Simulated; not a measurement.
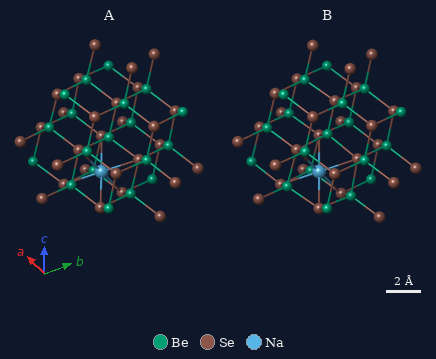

Two geometries of a defect cell of composition Be32Se32Na (cell charge +1), drawn at one scale. One is the start of a relaxation, the other its converged end. A ball-and-stick model of the atoms within 5.8 Å of the atom that moves most (axes of the cell of the calculation (origin shifted)), seen from a free direction.

All numbers below come from an electronic-structure code, DFT, PBEsol, PAW, plane waves. Settings: plane-wave cutoff 420 eV; k-point mesh 1 × 1 × 1; mesh shifted by (0.25, 0.25, 0.25); no spin polarisation; atoms relaxed in a fixed cell; force threshold 0.03 eV/Å; at most 80 steps.

> Which of the two is the end point?

Structure B is the relaxed one. The energy falls by 1.290 eV per cell of the calculation in 4 geometry steps. Largest force component: 1.5 eV/Å at the start, 0.0056 eV/Å at the end. The atom that moves furthest is a Be atom (0.22 Å along [3 3 2]). By element the largest moves are Be 0.22 Å, Se 0.15 Å, Na 0.03 Å. The cell doesn't change. Some distances before and after: Be–Na 2.183 → 2.405 Å, Be–Na 2.224 → 2.404 Å, Be–Se 2.172 → 2.320 Å, Be–Se 2.268 → 2.129 Å. Among the angles between lasting bonds that change: Be–Se–Be 107.7° → 115.2°, Be–Se–Be 108.8° → 115.2°, Se–Be–Se 107.8° → 112.4°.

Limits of the set-up: the cell is charged, on a uniform background, and energies carry no finite-size correction.

Run time: a run of the PBEsol relaxation behind this (65 atoms in its input) took 4.7 s of wall time on one NVIDIA GB200 GPU, with 8 threads of Arm Neoverse V2. The command was `dft run in.yaml --threads 8 --pin off --max-ram 118750MiB --runs-dir r --events-out ev --progress --plain --backend cuda --devices 0, --max-vram 170GiB`. The host was shared, so the time is rough. The program was a development build.
